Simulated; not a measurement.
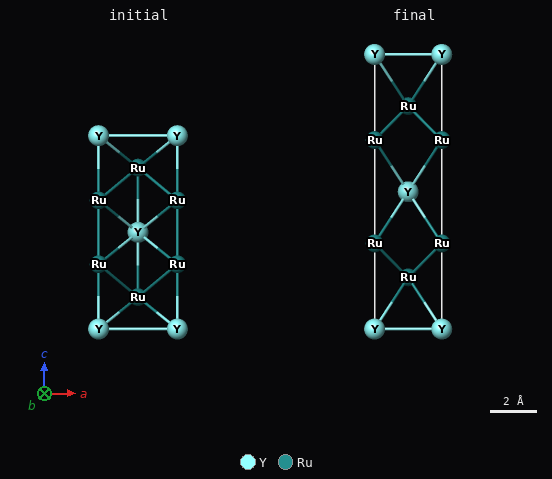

The structure of a crystal of YRu2 (built on the MoSi2 (C11b)_139 type) (coarse preliminary run) before (left) and after (right) a relaxation, at one scale.

The picture is a ball-and-stick view of the conventional cell (2 times the calculation's cell), seen along the b axis. Lengths and directions refer to the drawn axes.

Case: MoSi2 (C11b) type (I4/mmm, No. 139).

All numbers below come from DFT PBE, scalar-relativistic, plane waves, PAW. (plane-wave cutoff 420 eV; k-point mesh 8 × 8 × 8; occupations gaussian; smearing width 0.1 eV; no spin polarisation; cell and atoms relaxed; force threshold 0.04 eV/Å; at most 70 steps)

Describe what moved and what it gained.

The largest moves relative to the cell, 0.28 Å, are those of Ru atoms. Y stays in place. The drawn cell changes as follows: a = b 3.489 → 2.975 Å (−14.7 %), c 8.560 → 12.155 Å (+42.0 %); the volume changes by +3.2 %. Near-neighbour distances that change, for instance: Ru–Ru 2.825 → 4.574 Å, Ru–Y 2.868 → 3.791 Å, Y–Y 3.489 → 2.975 Å, Ru–Ru 2.864 → 2.586 Å. Near contacts open: Ru–Ru (2.82 → 4.57 Å), Ru–Y (2.87 → 3.79 Å). The space group stays I4/mmm (No. 139). The energy falls by 0.786 eV per cell of the calculation in 17 accepted moves (21 points after the start). The largest force component goes from 1.1 to 0.0011 eV/Å. The pressure goes from 4.18 to −0.25 GPa. The line search rejected the trial step at point 16 of the run, counted from 0. The SCF was repeated 3 times at an unchanged geometry on a basis and grid sized afresh for the cell, which shifted the energy by 42.7 meV per cell of the calculation at most.

The PBE cell relaxation behind this (3 atoms in its input) took 87 s of wall time on one thread of Intel Xeon Platinum 8375C (Ice Lake), with a peak memory of 0.44 GiB. Launch command: `dft run input.yaml --threads 1 --pin off --max-ram 2560MiB --backend cpu --events-out ev --progress --plain --runs-dir out`. The host was shared, and the program was a development build.
